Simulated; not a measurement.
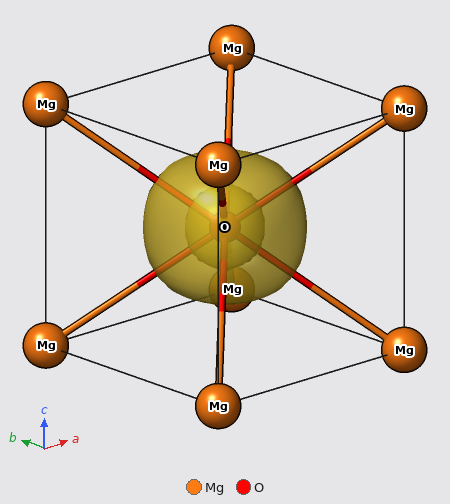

Figure. MgO. Isosurface of the ELF at 0.75 (yellow), seen at an oblique angle. Only the valence region is drawn (cores and ρ < 0.01 e/Å³ removed). Sticks mark near contacts.

Space group P4/mmm; started from the CsCl prototype, which need not be the ambient phase; changed on purpose from its base cell (epitaxial xy strain -0.9%); computed pressure about 9 GPa in this cell.

These are results of DFT, PBE, plane waves, PAW, not measurements.

Question: Describe the localisation domains.

Answer: The surface consists of one region wrapped around O (its valence shell), counted in one cell of 2 atoms. Any copies at cell faces, edges or corners count once. Profiles from the grid: Mg–O (2.26 Å): the ELF peaks at about 0.85 in the valence shell of O, 0.6 Å from its nucleus, and is about 0.35 at the midpoint (a closed-shell, largely ionic contact).

Question: Does the calculation make it a metal, or give it a gap?

Answer: It is gapped, with a Kohn–Sham gap of 2.8 eV at the computed k-points, an upper bound to the gap of this method.

Timing: the PBE single point behind this (2 atoms in its input) took 0.47 s (wall time) on 4 threads (processor not recorded). Command: `dft run input.yaml --threads 4 --pin off --max-ram 3686MiB --backend cpu --events-out ev --progress --plain --runs-dir out`. The program was a development build.
